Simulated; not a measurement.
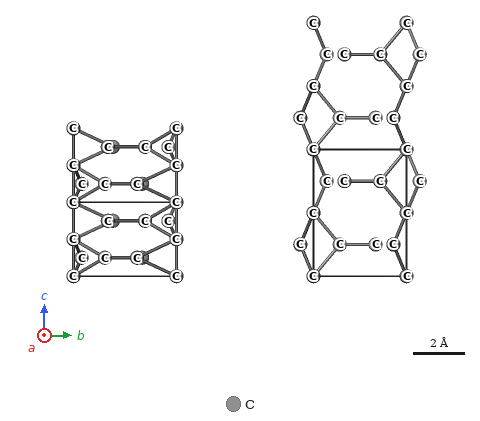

Two geometries of solid C (a generated structure, set up in P6_3/m) (coarse preliminary run), drawn at one scale. One is the start of a relaxation, the other its converged end. Style: ball-and-stick. Shown: the cell of the calculation, repeated 1 × 1 × 2 with one cell outlined, along the a axis.

All numbers below come from an electronic-structure code, DFT PBE, scalar-relativistic, plane waves, PAW. Settings: plane-wave cutoff 420 eV; k-point mesh 6 × 6 × 6; occupations gaussian; smearing width 0.1 eV; no spin polarisation; cell and atoms relaxed; force threshold 0.04 eV/Å; at most 70 steps.

Q: Which geometry has the lower energy?

A: The right one is the relaxed one. After 24 accepted moves (30 points after the start) the energy has fallen by 19.743 eV per cell of the calculation. Largest force component: 1.8 eV/Å at the start, 0.0065 eV/Å at the end. Pressure: 49.20 GPa at the start and 0.11 GPa at the end. The line search rejected the trial steps at points 12, 16, 25 of the run, counted from 0. At 3 points the geometry stayed and the basis and grid were re-selected for the new cell (energy shift of 3.305 eV per cell of the calculation at most each time). The largest moves relative to the cell, 0.99 Å, are those of C atoms. The drawn cell changes as follows: a = b 4.724 → 4.270 Å (−9.6 %), c 2.935 → 5.035 Å (+71.5 %); the volume changes by +40.2 %. Among the contacts that change: C–C 1.946 → 3.306 Å, C–C 2.868 → 1.808 Å, C–C 1.468 → 2.517 Å, C–C 1.838 → 1.421 Å. Bonds break, among them: C–C (1.47 → 2.52 Å). Among the angles between lasting bonds that change: C–C–C 104.7° → 67.1°, C–C–C 75.3° → 112.9°, C–C–C 101.4° → 129.7°. The space group (tolerance 0.01 Å) goes from P6_3/m (No. 176) to P6_3/mmc (No. 194). The run took 4 min on 1 thread of Intel(R) Xeon(R) Processor @ 2.50GHz (Skylake/Cascade Lake), on a shared host, peak memory 0.39 GiB.
